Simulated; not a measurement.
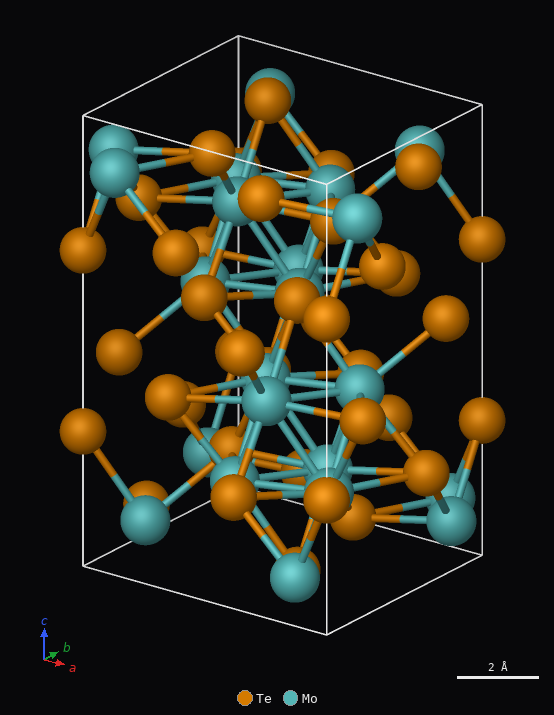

This ball-and-stick model is shown slightly off an axis. The conventional unit cell is outlined; an atom on or near a face, edge or corner is repeated at each equivalent position. Cell: a = 9.971 Å, b = 9.971 Å, c = 11.436 Å, α = 90.00°, β = 90.00°, γ = 120.00°.

What structure is drawn here?

It has the composition Te4Mo3. The lattice is rhombohedral (trigonal R) and the space group R-3 (No. 148). In the cell are 24 Te, 18 Mo, which makes 6 formula units. The numbers of neighbours within bonding distance are Te 3 to 4 (mean 3.8) and Mo 9.

The model was built from a measured structure from the Crystallography Open Database. The cell was then strained or its atoms displaced on purpose. The atoms were relaxed in a fixed cell with DFT, PBE, plane-wave PAW, scalar-relativistic.

At this level of theory the cell isn't at rest (compressed, at 6 GPa), so its distances can differ from those at equilibrium, the more so the softer the solid.

The run behind this (14 atoms in its input) took 42 s of wall time on 4 threads of Intel Xeon 6975P-C (Granite Rapids), with a peak memory of 1.7 GiB. The host was shared with other jobs. The program was a development build.
